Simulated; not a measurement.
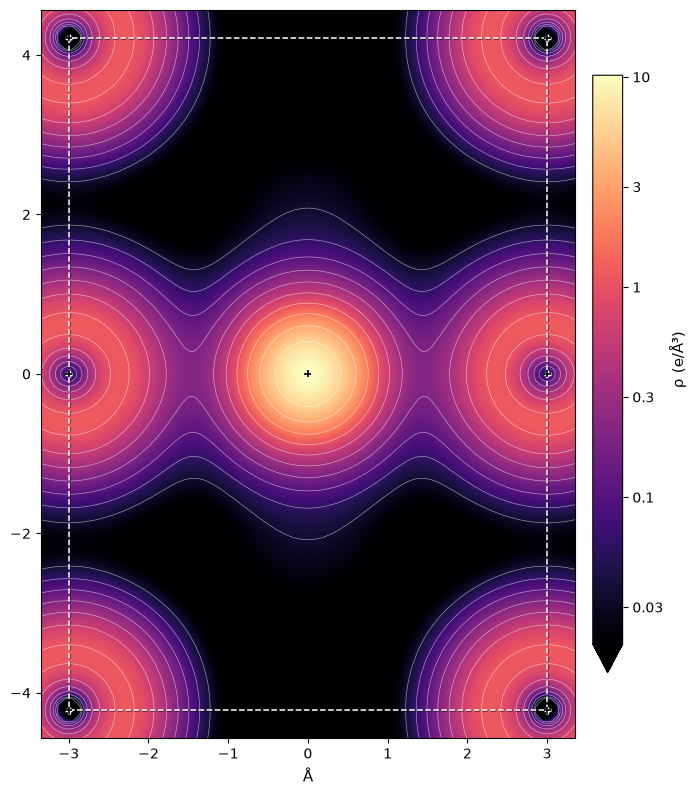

The valence electron density on a plane through atoms (crosses mark nuclei in the plane).

All numbers below come from DFT, r2SCAN, plane waves, PAW.

Candidates:
A. BaHfO3, a = 4.09 Å, b = 4.09 Å, c = 4.22 Å, α = 90.00°, β = 90.00°, γ = 90.00°. Space group P4/mmm; started from the cubic perovskite prototype, which need not be the ambient phase; changed on purpose from its base cell (epitaxial xy strain -2.0%); computed pressure about 6 GPa in this cell.
B. CsPbBr3, a = 6.00 Å, b = 6.00 Å, c = 5.93 Å, α = 90.00°, β = 90.00°, γ = 90.00°. Space group P4/mmm; started from the cubic perovskite prototype, which need not be the ambient phase; changed on purpose from its base cell (epitaxial xy strain +1.0%).
C. BaTiO3, a = 4.03 Å, b = 4.03 Å, c = 3.97 Å, α = 90.00°, β = 90.00°, γ = 90.00°. Space group P4/mmm; started from the cubic perovskite prototype, which need not be the ambient phase; changed on purpose from its base cell (epitaxial xy strain +1.0%); computed pressure about −2 GPa in this cell; computed without spin polarisation.

**Which candidate gave the map?**

Candidate B: CsPbBr3 on the (101̄) plane of the conventional cell, which holds Cs, Pb and Br. Cs–Br (4.22 Å): the density is about 0.02 e/Å³ at the midpoint.

Time and hardware: 3 timed runs behind this (r2SCAN single point; inputs of 5 atoms) took 4.3 to 6.7 s of wall time each, on 2 threads of AMD EPYC 7R13 (Zen 3). Launch command of the longest: `dft run input.yaml --threads 2 --pin off --max-ram 18432MiB --backend cpu --events-out ev --progress --plain --runs-dir out`. The hosts were shared with other jobs. The program was a development build.
